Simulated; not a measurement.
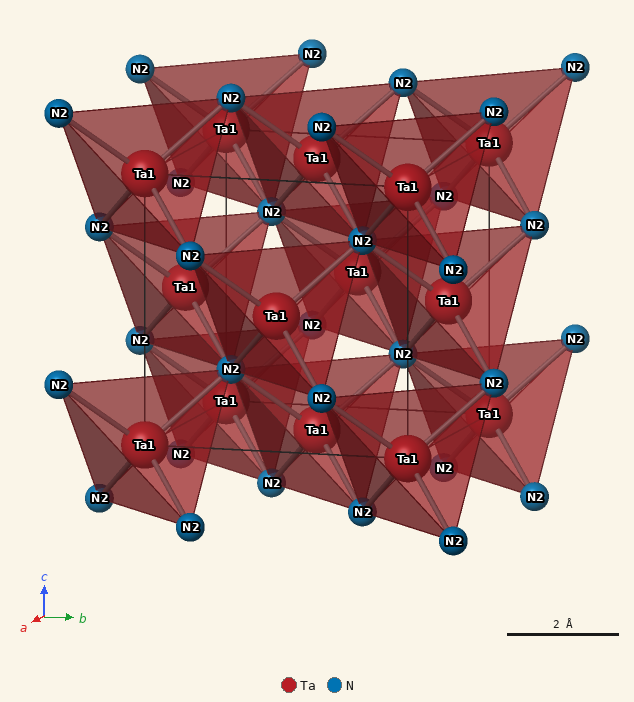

**Figure 1.** The structure as given in the input (polyhedral view of the cell 4 times as large as that of the calculation, set on its symmetry axes, seen slightly off an axis; polyhedra are completed across the faces of the cell; atoms are numbered from 1 in the order of the input).

**TaN: a changed input and its effect**

System: TaN (F-43m, 2 atoms in the cell).
Method of run 1: DFT r2SCAN+U+J, scalar-relativistic, plane waves, PAW, U = 4 eV, J = 0.9 eV on Ta atom 1 d, spin-polarised.

The structure was built on a prototype by a generator; it need not be a known phase. Text and figures count atoms from 1; the logs count them from 0 in places.

### The input, run 1
```yaml
crystal:
  lattice:
    - [0.0, 2.49114377, 2.49114377]
    - [2.49114377, 0.0, 2.49114377]
    - [2.49114377, 2.49114377, 0.0]
  atoms:
    - { symbol: Ta, position: [0.0, 0.0, 0.0], spin: 2.0 }
    - { symbol: "N", position: [0.25, 0.25, 0.25] }
basis:
  ecutwfc: 500
  ecutrho_ratio: 4
kpoints:
  mp_grid: { grid: [7, 7, 7] }
hamiltonian:
  xc: r2scan
  hubbard:
    sites:
      - { site: 0, l: d, u: 4.0, j: 0.9, starting_ns: [{ spin: up, occupation_matrix: s0up }, { spin: down, occupation_matrix: s0down }] }
    occupation_matrices:
      s0up:
        matrix:
          - [0.02, 0.0, 0.0, 0.0, 0.0]
          - [0.0, 0.97, 0.0, 0.0, 0.0]
          - [0.0, 0.0, 0.02, 0.0, 0.0]
          - [0.0, 0.0, 0.0, 0.02, 0.0]
          - [0.0, 0.0, 0.0, 0.0, 0.97]
      s0down:
        matrix:
          - [0.02, 0.0, 0.0, 0.0, 0.0]
          - [0.0, 0.02, 0.0, 0.0, 0.0]
          - [0.0, 0.0, 0.02, 0.0, 0.0]
          - [0.0, 0.0, 0.0, 0.02, 0.0]
          - [0.0, 0.0, 0.0, 0.0, 0.02]
    ns_hold: { iters: 5 }
scf:
  occupations: { method: gaussian, width: 0.05 }
  lower_state_search: "off"
  max_iter: 150
output:
  forces: true
  stress: true
  eigenvalues: true
  populations: true
  hubbard: { sites: [{ site: 0, l: d }] }
magnetization:
  spin_polarized: true
```

Launched with:
```bash
dft run input.yaml --threads 2 --pin off --max-ram 3072MiB --backend cpu --events-out ev --progress --plain --runs-dir out
```

Hardware: 2 threads of Arm Neoverse N1, 16 GiB of memory available, shared host.

### Output, shortened to warnings, some set-up lines, iterations and results (run 1)
```
Warning: crystal.symmetry: narrowed to the stabiliser of the occupation matrices — unitary ops 24 → 8; lowered by the specified shell (site 0, l: d); largest admitted image defect 4.4e-16, smallest excluded 9.5e-1 — at a splitting's scale: the group the occupation matrices' own texture admits
WARN: hamiltonian.hubbard: on 1 of 2 specified blocks the occupation matrix of this SCF's result fails the test of the specified filling. At site 0 ↑ (sites count from 0 in the list of atoms of the cell that this SCF solves) the least filled combination of the orbitals specified full has occupation 0.415, and the fullest combination of the orbitals specified empty has occupation 0.888; the …
Basis set: ecut = 500 eV, 749 PW (Γ), exchange–correlation on 108×108×108 points (64 copies of the dense FFT grid, shifted against one another)
Symmetry: 8 space group operations
k-points: 40 of 343 (time reversal used)
Initial density: superposition of atomic densities (chi_scale 0.1, normalization cell, long waves kept (reshape's long-wave potential 0.00 eV rms))
[...]
SCF iter   1: F=—  HF=-10324.964455 eV  |F-HF|=—  |Δ(HF+E_count)|=         —  Δρ=6.40e-2 (↑6.40e-2 ↓6.26e-2)  dr2=2.03e0  dr2_τ=1.33e-1  dr2_m=7.51e-1  M=1.027 μB ∫|m|=1.140 …
SCF iter   2: F=—  HF=-10325.044748 eV  |F-HF|=—  |Δ(HF+E_count)|=   8.03e-2  Δρ=4.40e-2 (↑4.40e-2 ↓4.39e-2)  dr2=6.93e-1  dr2_τ=1.67e-2  dr2_m=3.88e-1  M=0.970 μB ∫|m|=1.104 …
SCF iter   3: F=—  HF=-10325.180000 eV  |F-HF|=—  |Δ(HF+E_count)|=   1.35e-1  Δρ=2.97e-2 (↑2.81e-2 ↓2.97e-2)  dr2=9.09e-2  dr2_τ=1.16e-2  dr2_m=1.92e-1  M=0.936 μB ∫|m|=1.121 …
SCF iter   4: F=—  HF=-10325.281489 eV  |F-HF|=—  |Δ(HF+E_count)|=   1.01e-1  Δρ=2.08e-2 (↑2.08e-2 ↓1.90e-2)  dr2=2.56e-2  dr2_τ=3.17e-3  dr2_m=1.07e-1  M=0.910 μB ∫|m|=1.083 …
SCF iter   5: F=—  HF=-10325.313240 eV  |F-HF|=—  |Δ(HF+E_count)|=   3.18e-2  Δρ=1.46e-2 (↑1.46e-2 ↓1.35e-2)  dr2=2.38e-3  dr2_τ=1.21e-3  dr2_m=5.56e-2  M=0.897 μB ∫|m|=1.081 …
[... 35 lines ...]
SCF iter  41: F=-10326.966858 eV  HF=-10326.966858 eV  |F-HF|=6.08e-7  |Δ(HF+E_count)|=   7.11e-5  Δρ=9.48e-5 (↑3.22e-5 ↓9.48e-5)  dr2=2.06e-6  dr2_τ=1.65e-7  dr2_m=6.86e-7  …
SCF iter  42: F=-10326.966859 eV  HF=-10326.966859 eV  |F-HF|=6.88e-8  |Δ(HF+E_count)|=   9.62e-7  Δρ=1.88e-5 (↑1.88e-5 ↓5.56e-6)  dr2=1.15e-7  dr2_τ=7.91e-9  dr2_m=2.50e-8  …
SCF iter  43: F=-10326.966859 eV  HF=-10326.966859 eV  |F-HF|=1.85e-9  |Δ(HF+E_count)|=   1.60e-8  Δρ=2.14e-6 (↑1.56e-6 ↓2.14e-6)  dr2=2.78e-9  dr2_τ=2.46e-10  dr2_m=4.63e-10 …
SCF iter  44: F=-10326.966859 eV  HF=-10326.966859 eV  |F-HF|=1.86e-9  |Δ(HF+E_count)|=  5.46e-12  Δρ=2.14e-6 (↑1.56e-6 ↓2.14e-6)  dr2=2.79e-9  dr2_τ=2.47e-10  dr2_m=4.65e-10 …
SCF 1 converged in 44 iterations: F = -10326.966859 eV  dr2 = 2.79e-9
SCF converged after 44 iterations
Magnetization: 0.8490 μB (9.4245 up, 8.5755 down)
Absolute magnetization: 0.9369 μB (∫|ρ↑−ρ↓|, with the PAW one-centre terms)
Spin contamination: 0.0757 ħ² per cell (⟨S²⟩ above its minimum at these occupations)
Per-site moments (μB) at R_I (Å): [(0.435101718828535, 0.8899249380859772), (-0.010922470328270045, 0.8899249380859772)]
Free energy (F): -10326.966859 eV
Harris-Foulkes:  -10326.966859 eV  (|F-HF|=1.86e-9)
Internal energy: -10326.965331 eV  (E = F + TS)
E sigma→0 (E₀):  -10326.966095 eV
Entropy (-TS):   -0.001528 eV (-0.764 meV/atom)
Fermi energy:    13.789066 eV
--- Per-component energies (eV) ---
  E_band       = -184.465117
  E_kinetic    = 492.934439
  E_local      = -953.198577  (includes V_loc(G=0)·N_el)
  E_nonlocal   = 58.374484
  E_hartree    = 321.869876
  E_xc         = -262.002609
  E_vxc        = -303.622656  (∫ρ·V_xc dr)
  E_hubbard    = 2.751208  (on-site DFT+U / exact-exchange correction)
  E_vhub       = 0.082149  (the Hubbard potential's part of the band-sum identity)
  E_paw        = -8550.907137  (= ΣΔE_a)
  E_vpaw       = -138.746088  (= ΣTr[D̂ρ^β])
  E_aug_tail   = 0.000106  (compensation charges beyond the density's cutoff)
  E_vtau       = 15.972301  (kinetic-family band-sum trace: ∫τ·v_τ [+ j·A + Jᵃ·Aᵃ] dr)
  E_ewald      = -1436.001276
  E_core_change = -0.785845  (= ΣΔE_core)
  E_smearing   = -0.001528  (= −TS)
  E_closure    = 0.000000  (closes the sum)
  Σ components = -10326.966859   (vs F -10326.966859, Δ=0.00e0)
--- DFT+U+J on-site energies (Liechtenstein; fll double counting; per corrected site; eV) ---
  site 0 (l=d): U=4.0000  J=0.9000  Tr N=3.4970  E_int=18.863906  E_dc=16.112697  E_U=2.751208
--- Specified on-site occupations, and those of the state reported ---
  electrons in the specified blocks: 2.1000 specified, 3.4970 found
  site 0 (l=d) ↑: largest change of an orbital's occupation 0.8684; electrons 2.0000 specified, 2.1868 found; spectral distance 0.7580
  site 0 (l=d) ↓: largest change of an orbital's occupation 0.3417; electrons 0.1000 specified, 1.3101 found; spectral distance 0.6007
--- Forces (eV/Å), atoms counted from 1 ---
  atom   1  Ta     0.00000000     0.00000000     0.00000000
  atom   2  N      0.00000000     0.00000000    -0.00000000
  max |Σ_I F_I| component: 0.00e0 eV/Å
--- Stress (GPa, compression-positive) ---
      -17.987717      -0.000000       0.000000
       -0.000000     -18.543497       0.000000
        0.000000       0.000000     -18.543497
  P = ⅓ Tr σ = -18.3582 GPa (-183.582 kbar)
Occupation matrices written to [file]
--- Löwdin populations: 2 sites ---
  site symbol       q [e]    m [muB]
     0     Ta     12.0092     0.8942
     1      N      5.8574    -0.0419
[...]
```

For run 2 the input was changed thus:
```diff
-    - { symbol: Ta, position: [0.0, 0.0, 0.0], spin: 2.0 }
+    - { symbol: Ta, position: [0.0, 0.0, 0.0], spin: 0.3 }
-          - [0.0, 0.97, 0.0, 0.0, 0.0]
+          - [0.0, 0.02, 0.0, 0.0, 0.0]
-          - [0.0, 0.0, 0.0, 0.0, 0.02]
-    ns_hold: { iters: 5 }
+          - [0.0, 0.0, 0.0, 0.0, 0.97]
+    ns_hold: { iters: 12 }
```

How does run 2 compare with run 1?

With the same functional and potentials, run 2 lies 50.3 meV per atom higher. The net moment of the cell goes from 0.85 to 0.00 μB. The pressure goes from −18.36 to −27.25 GPa.

### Output, shortened to warnings, some set-up lines, iterations and results (run 2)
```
Warning: crystal.symmetry: narrowed to the stabiliser of the occupation matrices — unitary ops 24 → 8; lowered by the specified shell (site 0, l: d); largest admitted image defect 8.9e-16, smallest excluded 9.5e-1 — at a splitting's scale: the group the occupation matrices' own texture admits
WARN: the starting moments were not kept: the SCF closed with an absolute magnetisation of 4.4e-5 μB, where they sum to 0.3 μB in size (1 site). That is at most 0.1 of that sum. Measured as dr2_m measures the in/out step, that magnetisation stands 4.6e-10 eV from none, at or under the dr2_threshold of 1.0e-7 eV: it is no larger than a step whose dr2_m would equal this threshold. The system may …
WARN: hamiltonian.hubbard: on 2 of 2 specified blocks the occupation matrix of this SCF's result fails the test of the specified filling. At site 0 ↑ (sites count from 0 in the list of atoms of the cell that this SCF solves) the least filled combination of the orbitals specified full has occupation 0.413, and the fullest combination of the orbitals specified empty has occupation 0.413; the …
Basis set: ecut = 500 eV, 749 PW (Γ), exchange–correlation on 108×108×108 points (64 copies of the dense FFT grid, shifted against one another)
Symmetry: 8 space group operations
k-points: 40 of 343 (time reversal used)
Initial density: superposition of atomic densities (chi_scale 0.1, normalization cell, long waves kept (reshape's long-wave potential 0.00 eV rms))
[...]
SCF iter   1: F=—  HF=-10326.091993 eV  |F-HF|=—  |Δ(HF+E_count)|=         —  Δρ=3.97e-2 (↑3.97e-2 ↓3.73e-2)  dr2=2.12e0  dr2_τ=8.06e-2  dr2_m=2.14e-2  M=0.104 μB ∫|m|=0.106 …
SCF iter   2: F=—  HF=-10325.944889 eV  |F-HF|=—  |Δ(HF+E_count)|=   1.47e-1  Δρ=2.43e-2 (↑2.43e-2 ↓2.39e-2)  dr2=6.48e-1  dr2_τ=1.14e-2  dr2_m=9.63e-3  M=0.119 μB ∫|m|=0.121 …
SCF iter   3: F=—  HF=-10325.969519 eV  |F-HF|=—  |Δ(HF+E_count)|=   2.46e-2  Δρ=1.39e-2 (↑1.32e-2 ↓1.39e-2)  dr2=9.42e-2  dr2_τ=6.91e-3  dr2_m=6.35e-3  M=0.072 μB ∫|m|=0.084 …
SCF iter   4: F=—  HF=-10326.010025 eV  |F-HF|=—  |Δ(HF+E_count)|=   4.05e-2  Δρ=4.12e-3 (↑4.12e-3 ↓3.94e-3)  dr2=2.89e-3  dr2_τ=1.29e-4  dr2_m=3.66e-3  M=0.059 μB ∫|m|=0.072 …
SCF iter   5: F=—  HF=-10326.012499 eV  |F-HF|=—  |Δ(HF+E_count)|=   2.47e-3  Δρ=2.84e-3 (↑2.84e-3 ↓2.81e-3)  dr2=5.64e-4  dr2_τ=4.90e-5  dr2_m=2.08e-3  M=0.050 μB ∫|m|=0.064 …
[... 42 lines ...]
SCF iter  48: F=-10326.866253 eV  HF=-10326.866253 eV  |F-HF|=1.34e-9  |Δ(HF+E_count)|=   1.30e-9  Δρ=1.26e-6 (↑1.12e-6 ↓1.26e-6)  dr2=7.68e-11  dr2_τ=3.09e-12  …
SCF iter  49: F=-10326.866253 eV  HF=-10326.866253 eV  |F-HF|=8.44e-10  |Δ(HF+E_count)|=  9.75e-10  Δρ=9.40e-7 (↑9.40e-7 ↓9.36e-7)  dr2=3.97e-11  dr2_τ=1.55e-12  …
SCF iter  50: F=-10326.866253 eV  HF=-10326.866253 eV  |F-HF|=3.37e-10  |Δ(HF+E_count)|=  9.24e-10  Δρ=3.31e-7 (↑3.31e-7 ↓2.73e-7)  dr2=1.36e-11  dr2_τ=1.81e-12  …
SCF iter  51: F=-10326.866253 eV  HF=-10326.866253 eV  |F-HF|=2.24e-10  |Δ(HF+E_count)|=  7.64e-11  Δρ=2.92e-7 (↑2.92e-7 ↓2.15e-7)  dr2=1.46e-11  dr2_τ=3.53e-13  …
SCF 1 converged in 51 iterations: F = -10326.866253 eV  dr2 = 1.46e-11
this state was not tested for a lower state beside it, because the mixer in use, unlike msr1, does not test its closes by its own steps (another_mixer; see scf.mixing.algorithm and scf.lower_state_search)
SCF converged after 51 iterations
Magnetization: -0.0000 μB (9.0000 up, 9.0000 down)
Absolute magnetization: 0.0000 μB (∫|ρ↑−ρ↓|, with the PAW one-centre terms)
Spin contamination: 0.0000 ħ² per cell (⟨S²⟩ above its minimum at these occupations)
Per-site moments (μB) at R_I (Å): [(-8.518883998061207e-7, 0.8899249380859772), (-1.2433877356174445e-8, 0.8899249380859772)]
Free energy (F): -10326.866253 eV
Harris-Foulkes:  -10326.866253 eV  (|F-HF|=2.24e-10)
Internal energy: -10326.863550 eV  (E = F + TS)
E sigma→0 (E₀):  -10326.864902 eV
Entropy (-TS):   -0.002703 eV (-1.352 meV/atom)
Fermi energy:    14.478466 eV
--- Per-component energies (eV) ---
  E_band       = -187.975038
  E_kinetic    = 489.515442
  E_local      = -946.293256  (includes V_loc(G=0)·N_el)
  E_nonlocal   = 57.633454
  E_hartree    = 317.247045
  E_xc         = -261.189561
  E_vxc        = -302.305519  (∫ρ·V_xc dr)
  E_hubbard    = 3.402205  (on-site DFT+U / exact-exchange correction)
  E_vhub       = 1.444778  (the Hubbard potential's part of the band-sum identity)
  E_paw        = -8550.391863  (= ΣΔE_a)
  E_vpaw       = -138.242271  (= ΣTr[D̂ρ^β])
  E_aug_tail   = 0.000106  (compensation charges beyond the density's cutoff)
  E_vtau       = 15.778121  (kinetic-family band-sum trace: ∫τ·v_τ [+ j·A + Jᵃ·Aᵃ] dr)
  E_ewald      = -1436.001276
  E_core_change = -0.785845  (= ΣΔE_core)
  E_smearing   = -0.002703  (= −TS)
  E_closure    = 0.000000  (closes the sum)
  Σ components = -10326.866253   (vs F -10326.866253, Δ=0.00e0)
--- DFT+U+J on-site energies (Liechtenstein; fll double counting; per corrected site; eV) ---
  site 0 (l=d): U=4.0000  J=0.9000  Tr N=3.4578  E_int=19.265499  E_dc=15.863294  E_U=3.402205
--- Specified on-site occupations, and those of the state reported ---
  electrons in the specified blocks: 2.1000 specified, 3.4578 found
  site 0 (l=d) ↑: largest change of an orbital's occupation 0.5574; electrons 1.0500 specified, 1.7289 found; spectral distance 0.8489
  site 0 (l=d) ↓: largest change of an orbital's occupation 0.5573; electrons 1.0500 specified, 1.7289 found; spectral distance 0.8489
--- Forces (eV/Å), atoms counted from 1 ---
  atom   1  Ta     0.00000000     0.00000000     0.00000000
  atom   2  N     -0.00000000    -0.00000000    -0.00000000
  max |Σ_I F_I| component: 5.55e-17 eV/Å
--- Stress (GPa, compression-positive) ---
      -27.246221      -0.000000       0.000000
        0.000000     -27.246221       0.000000
        0.000000      -0.000000     -27.246246
[...]
```

### The two runs side by side

| quantity | run 1 | run 2 |
| --- | --- | --- |
| outcome | converged | converged |
| free energy per atom (eV) | −5163.4834 | −5163.4331 |
| energy per atom, smearing taken to zero (eV) | −5163.4830 | −5163.4325 |
| gap on the mesh (eV) | 0.00 | 0.00 |
| net moment of the cell (μB) | 0.85 | 0.00 |
| absolute moment of the cell (μB) | 0.94 | 0.00 |
| pressure (GPa) | −18.36 | −27.25 |
| largest force (eV/Å) | 0.000 | 0.000 |
| SCF iterations | 44 | – |
| irreducible k-points | 40 | 40 |
| plane waves at Γ | 749 | 749 |
| wall time (shared host) | 74 s | 54 s |

For both runs: Spin–orbit coupling is left out, which matters for Ta. For run 1: Warnings: the typed occupations were not kept; the occupation matrices lower the symmetry. The cell is under a tension of 18.4 GPa at this level, so it is not at its volume of zero pressure. For run 2: Warnings: starting moments were lost or changed; the typed occupations were not kept; no lower state was ruled out; the occupation matrices lower the symmetry. The cell is under a tension of 27 GPa at this level, so it is not at its volume of zero pressure.
